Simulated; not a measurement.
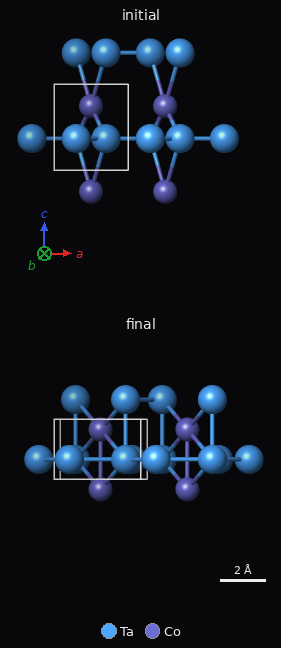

The structure of solid Ta₂Co (a generated structure, set up in Cmm2) (coarse preliminary run) before (top) and after (bottom) a relaxation, at one scale.

Style: ball-and-stick. Shown: the cell of the calculation, repeated 2 × 1 × 1 with one cell outlined, along the b axis.

The calculation used an electronic-structure code, DFT PBE, scalar-relativistic, plane waves, PAW. (plane-wave cutoff 420 eV; k-point mesh 6 × 6 × 4; occupations gaussian; smearing width 0.1 eV; collinear spin; cell and atoms relaxed; force threshold 0.04 eV/Å; at most 70 steps)

Summarise the run.

The largest moves relative to the cell, 0.82 Å, are those of Ta atoms. By element the largest moves are Ta 0.82 Å, Co 0.22 Å. The volume changes by −4.5 %, with a = b 3.907 → 4.420 Å (+13.1 %), c 3.885 → 2.716 Å (−30.1 %), γ 120.7° → 113.4°. Among the contacts that change: Ta–Ta 2.723 → 4.584 Å, Ta–Ta 4.068 → 2.802 Å, Co–Co 3.885 → 2.716 Å, Ta–Ta 3.885 → 2.716 Å. New bonds form: Ta–Ta (4.07 → 2.80 Å). Among the angles between lasting bonds that change: Ta–Co–Ta 59.0° → 118.7°, Co–Ta–Co 107.8° → 61.3°, Ta–Co–Ta 107.8° → 61.3°. The space group (tolerance 0.01 Å) goes from Cmm2 (No. 35) to Cmmm (No. 65). Over 19 accepted moves (22 points after the start) the energy falls by 11.081 eV per cell of the calculation. The largest force component goes from 9.9 to 0.0038 eV/Å. Pressure: 85.40 GPa at the start and 0.04 GPa at the end. The line search rejected the trial step at point 14 of the run, counted from 0. At 2 points the geometry stayed and the basis and grid were re-selected for the new cell (energy shift of 0.126 eV per cell of the calculation at most each time). The program noted that the starting moments weren't kept. The run may lie on a higher electronic state than the lowest, so the end point isn't shown to be the ground-state structure. The run took 4.4 min on 4 threads of Intel(R) Xeon(R) Processor @ 2.50GHz (Skylake/Cascade Lake), on a shared host, peak memory 0.51 GiB.

Limits of the set-up: the k-point mesh is coarse for a cell with partly filled bands.
